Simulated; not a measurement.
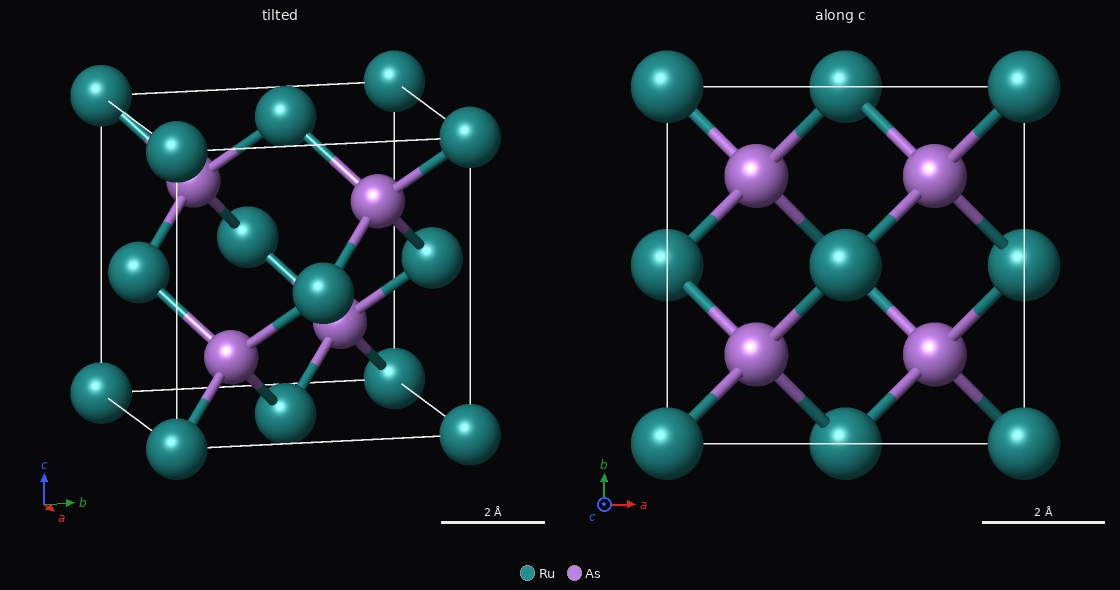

A ball-and-stick rendering, viewed slightly off an axis and along the c axis. One conventional unit cell is framed, with atoms on its boundary repeated. Cell: a = 5.89 Å, b = 5.89 Å, c = 5.89 Å, α = 90.00°, β = 90.00°, γ = 90.00°.

Note that this is a generated cell, made by putting these elements into a known structure type (the compound may or may not exist in this form), and that it hasn't been relaxed. A calculation with the program used it as input.

### Caption:

Formula: AsRu. The symmetry is that of F-43m (No. 216), on a face-centred cubic lattice. Prototype: zinc blende (sphalerite type). The cell has 8 atoms, namely 4 As, 4 Ru. Ru is linked to four As in a tetrahedral arrangement at about 2.6 Å. Each As atom has four Ru in a tetrahedral arrangement at about 2.6 Å around it. The bonds build a three-dimensional framework.

Setup: DFT, PAW plane waves, PBE+U; a plane-wave cutoff of 420 eV, k-points about 0.27 Å⁻¹ apart, Fermi-Dirac smearing of 0.1 eV, U_eff = 3.12 eV on Ru d, collinear spins.

### Which atoms carry magnetic moments in this run, and how do they order?

The state reached has parallel main moments. Sizes: Ru 0.9 μB; net moment 1.6 μB in the run's cell of 4 atoms.

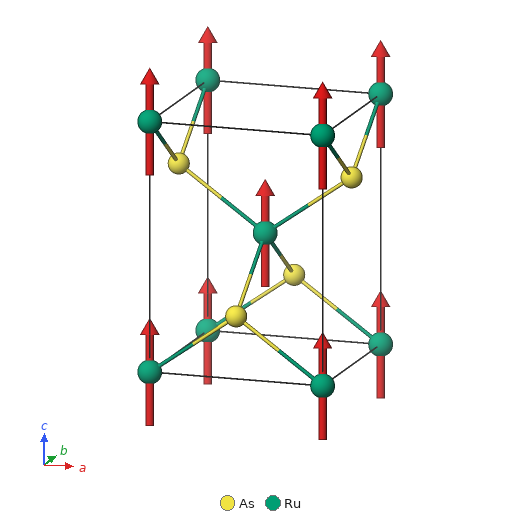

Site moments above 0.25 μB as arrows, small induced ones on non-metal atoms left out (red along the largest or up, blue against, purple across). The run's cell of 4 atoms is drawn, so axes and origin can differ from the first picture.

### What is the band gap, if any?

No gap: in this calculation bands cross the Fermi level.

### Predict the Bader charges.

As -0.09 e; Ru +0.09 e.

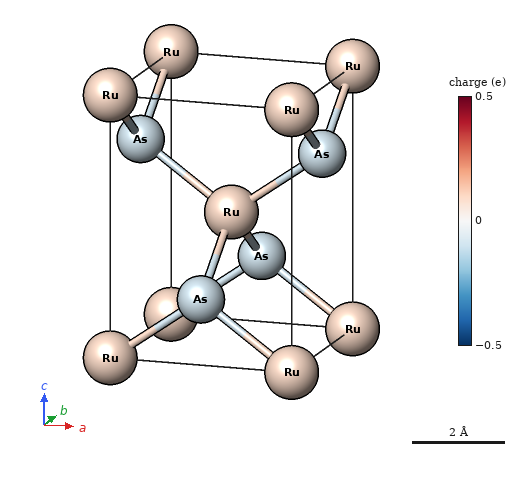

The atoms coloured by those charges. The run's cell of 4 atoms is drawn, so axes and origin can differ from the first picture.

### Is the structure in equilibrium?

No. All forces vanish to within 0.01 eV/Å. The pressure is -12.4 GPa, so the cell would contract.

Time and hardware: the run behind this (4 atoms in its input) needed 3.2 min (wall time) on one thread (processor not recorded). The program was a development build.
